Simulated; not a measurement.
Given this structure, the geometry relaxed with DFT, PAW plane waves, r2scan; the starting structure was generated, so it need not be a known form of this composition, written in its standard cell:

```xyz
4
Lattice="4.7686 0.0000 0.0000 0.0000 4.7686 0.0000 0.0000 0.0000 4.7686" Properties=species:S:1:pos:R:3 pbc="T T T"
I     0.0000    2.3843    2.3843
I     2.3843    0.0000    2.3843
I     2.3843    2.3843    0.0000
Re    0.0000    0.0000    0.0000
```

Q: Predict the [001] zone-axis pattern (100 kV, kinematic, B = 0.5 Å²).

A: The spots form a square net with both shortest vectors at d = 4.77 Å, 90.0° apart. They are 1 0 0 (weak) and 0 1 0 (weak). The pattern has symmetry 4mm. No reflection of this zone is absent.

Strongest reflections with d > 1.47 Å, one of each family (|F|² from tabulated Gaussian fits of the electron scattering factors, times a small damping for the curvature of the Ewald sphere):

```
  hkl  d (Å)  I (strongest = 100)
2 0 0  2.384                  100
2 2 0  1.686                   50
1 0 0  4.769                    0
3 1 0  1.508                    0
3 0 0  1.590                    0
1 1 0  3.372                    0
```

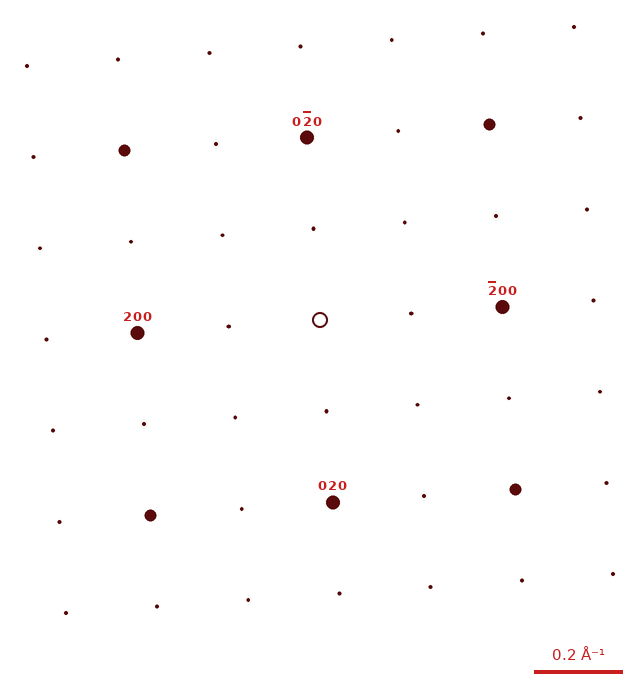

Calculated pattern, seen from the source side with [001] pointing towards the source.

The run behind this (4 atoms in its input) needed 41 s (wall time) on 2 threads of Arm Neoverse V2, with a peak memory of 0.74 GiB. The command was `dft run input.yaml --threads 2 --pin off --max-ram 2560MiB --backend cpu --events-out ev --progress --plain --runs-dir out`. The host was shared, so the time is rough. The program was a development build.
